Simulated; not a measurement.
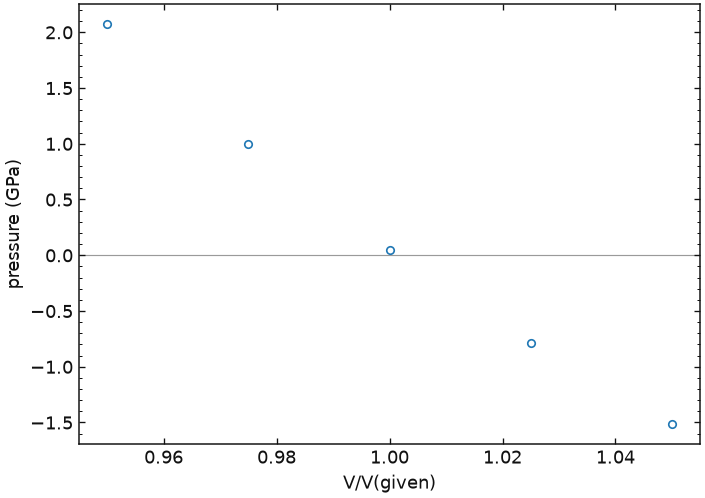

Computed with an electronic-structure code: periodic Kohn-Sham DFT of a crystal at fixed atoms, scaled to the stated factor times the given cell; pressure positive in compression. Level: PBE, no spin-orbit coupling.

method frozen-core PAW; relativity scalar; k mesh 11×11×11; occupations Fermi–Dirac; smearing width 0.03 eV; wave cutoff 420 eV; PAW set soft_2.

Cell as given: a = 4.698 Å, b = 4.698 Å, c = 4.698 Å, α = 60.00°, β = 60.00°, γ = 60.00°; 2 atoms.

Caption: Pressure against V/V(given) for PbS, space group F-43m (No. 216) (cell built by us, not taken from a database).

V(given) is 36.67 Å³/atom.

The pressure falls from 2.070 GPa at V/V(given) 0.950 to −1.512 GPa at 1.050, and changes sign near 1.001. The volume at zero pressure from a fit of the pressures is 36.7 Å³/atom. The bulk modulus from that fit is 35.4 GPa.

Note: no spin-orbit coupling on heavy atoms.

Time and hardware: 5 timed runs behind this (inputs of 2 atoms) took 7.3 to 21 s of wall time each (median 7.7 s), on one thread (processor not recorded). The program was a development build.
